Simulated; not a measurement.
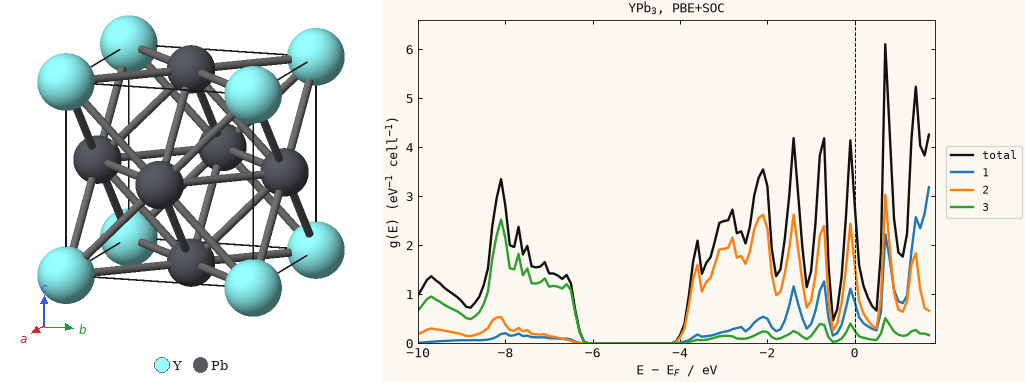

Density of states, beside the structure. Energies are counted from the Fermi level. The partial curves are projected on Löwdin-orthogonalised atomic shells.

Calculation on YPb₃, space group Pm-3m, 4 atoms in the cell, AuCu3 type.

Level of theory: DFT PBE, spin-orbit coupling, plane waves, PAW, 8×8×8 k mesh, 420 eV cutoff, Gaussian smearing of 0.05 eV.

Q: The numbered curves are projections. Which is which? The candidates: Pb 6p, Pb 6s, Y 4d.

A: 1 is Y 4d; 2 is Pb 6p; 3 is Pb 6s.

Q: What is the density of states at the Fermi level?

A: It is a metal. The density of states at the Fermi level isn't well fixed here: it changes fast, and within 0.3 eV it runs from 0.94 to 4.1 per eV and cell.

Timing: the PBE single point with spin-orbit coupling behind this (4 atoms in its input) took 42 s of wall time on 2 threads of Arm Neoverse V2, with a peak memory of 0.85 GiB. The host was shared, and the program was a development build.
